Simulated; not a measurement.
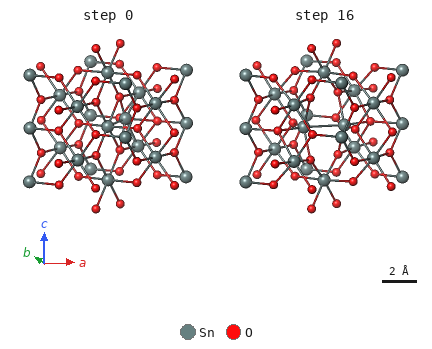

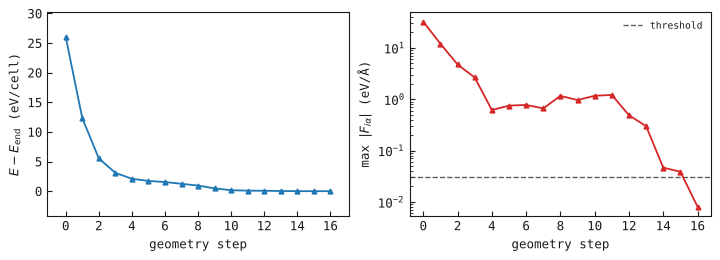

First and last geometry of a relaxation of a defect cell of composition Sn25O48 (cell charge −1), with the history of the run. Style: ball-and-stick. Shown: the atoms within 5.8 Å of the atom that moves most (axes of the cell of the calculation (origin shifted)), slightly off an axis.

Theory: DFT, PBEsol, PAW, plane waves. Set-up: plane-wave cutoff 420 eV; k-point mesh 1 × 1 × 1; mesh shifted by (0.25, 0.25, 0.25); collinear spin; atoms relaxed in a fixed cell; force threshold 0.03 eV/Å; at most 80 steps.

Question: Read the history and describe the run.

Answer: It converged. The largest move is that of a Sn atom, 1.29 Å roughly along [−3 −1 0]. By element the largest moves are Sn 1.29 Å, O 0.34 Å. The lattice vectors keep their values. Among the contacts that change: O–Sn 3.624 → 2.161 Å, O–Sn 2.056 → 3.278 Å, O–Sn 2.068 → 3.258 Å, O–Sn 1.937 → 3.055 Å. New near contacts form, among them: O–Sn (2.85 → 2.00 Å), O–Sn (3.62 → 2.16 Å). Near contacts open, among them: O–Sn (1.94 → 3.06 Å), O–Sn (2.06 → 3.28 Å), O–Sn (2.07 → 3.26 Å), O–Sn (2.10 → 3.19 Å). Among the angles between lasting bonds that change: Sn–Sn–O 136.7° → 87.5°, Sn–O–Sn 166.3° → 118.0°, Sn–O–Sn 159.4° → 117.5°. Over 16 geometry steps the energy falls by 26.014 eV per cell of the calculation. The largest force component goes from 32 to 0.0081 eV/Å.

Limits of the set-up: the cell is charged, on a uniform background, and energies carry no finite-size correction.

Time and hardware: the PBEsol relaxation behind this (73 atoms in its input) took 16 s of wall time on one NVIDIA GB200 GPU, with 8 threads of Arm Neoverse V2. Launch command: `dft run in.yaml --threads 8 --pin off --max-ram 118750MiB --runs-dir r --events-out ev --progress --plain --backend cuda --devices 0, --max-vram 170GiB`. The host was shared, and the program was a development build.
